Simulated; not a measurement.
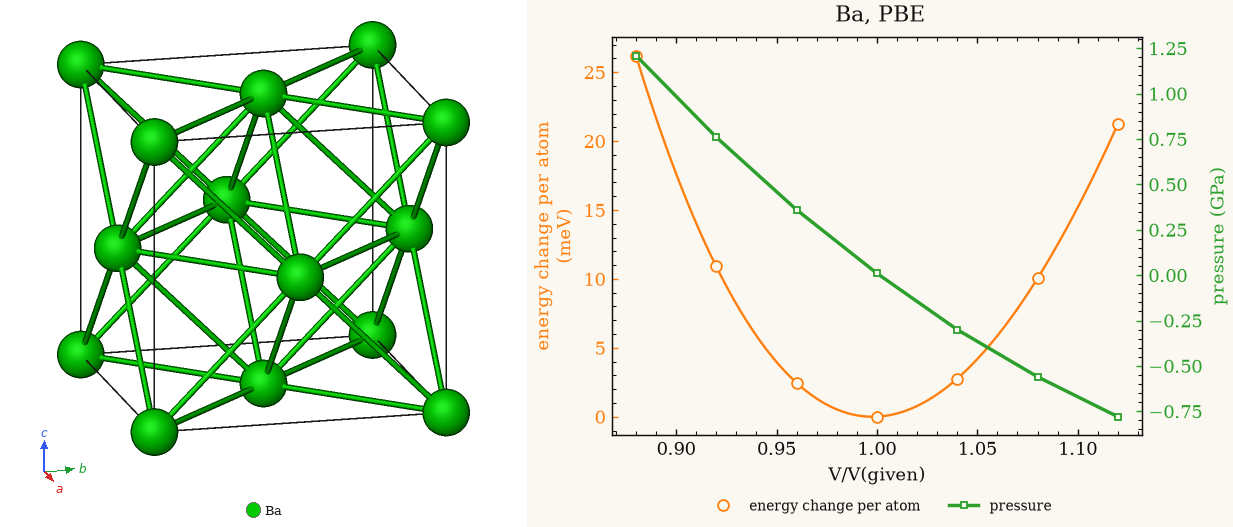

The picture above shows the energy change per atom and pressure against V/V(given) for Ba, space group Fm-3m (No. 225). The conventional cell is drawn beside the plot.

Cell as given: a = 4.494 Å, b = 4.494 Å, c = 4.494 Å, α = 60.00°, β = 60.00°, γ = 60.00°; 1 atom.

Calculation: plane-wave DFT, scalar-relativistic PAW made under PBE with cores redone for the functional, no dispersion; the given relaxed cell is scaled uniformly, energy at zero smearing counts from the unscaled cell, pressure at the given Fermi-Dirac smearing is positive in compression. Level: PBE, no spin polarisation.

wave cutoff 420 eV; smearing width 0.1 eV; k mesh 14×14×14.

V(given) is 64.17 Å³/atom.

Question: Give the fitted equation-of-state parameters.

Answer: A third-order Birch–Murnaghan fit gives V0 = 64.03 Å³/atom, B0 = 8.16 GPa.

Question: How does the pressure vary with V/V(given)?

Answer: It falls from 1.21 GPa at V/V(given) 0.88 to −0.78 GPa at 1.12, and changes sign near 1.00.

Timing: 7 timed runs behind this (PBE equation of state) needed 7.7 to 10 s of wall time each (median 9.6 s), on one thread (processor not recorded). The program was a development build.
